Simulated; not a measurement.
```xyz
3
Lattice="3.3430 0.0000 0.0000 -1.6715 2.8951 0.0000 0.0000 0.0000 5.1124" Properties=species:S:1:pos:R:3 pbc="T T T"
Mn    0.0000    0.0000    2.5562
F     1.6715    0.9650    1.5956
F     0.0000    1.9301    3.5168
```

Space group P-3m1; a structure generated by program, which may or may not match a known phase; spin-polarised.

All numbers below come from DFT PBE, scalar-relativistic, plane waves, PAW.

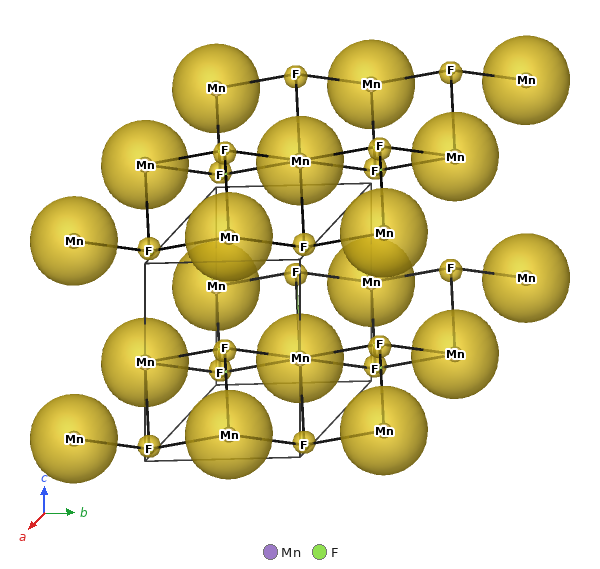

MnF$_{2}$. Isosurface of the magnetisation density (up minus down) at +0.2 e/Å³ (yellow), seen at an oblique angle. Sticks mark near contacts.

The density is the valence pseudo-density of a PAW calculation; it isn't the true density close to the nuclei.

Where is the spin, and how is it ordered?

The largest spin moments sit on Mn: +4.2 μB in one cell of 3 atoms, with smaller moments on other sites: F (up to +0.10 μB): parallel main moments, as they must be, since the calculation's own cell holds one magnetic site. The cell of the calculation (3 atoms) carries 5.0 μB of net spin moment.

Timing: the PBE cell relaxation behind this (3 atoms in its input) needed 4.8 min (wall time) on one thread of Intel Xeon Platinum 8259CL (Skylake/Cascade Lake), with a peak memory of 0.52 GiB. The host was shared, so the time is rough. The program was a development build.
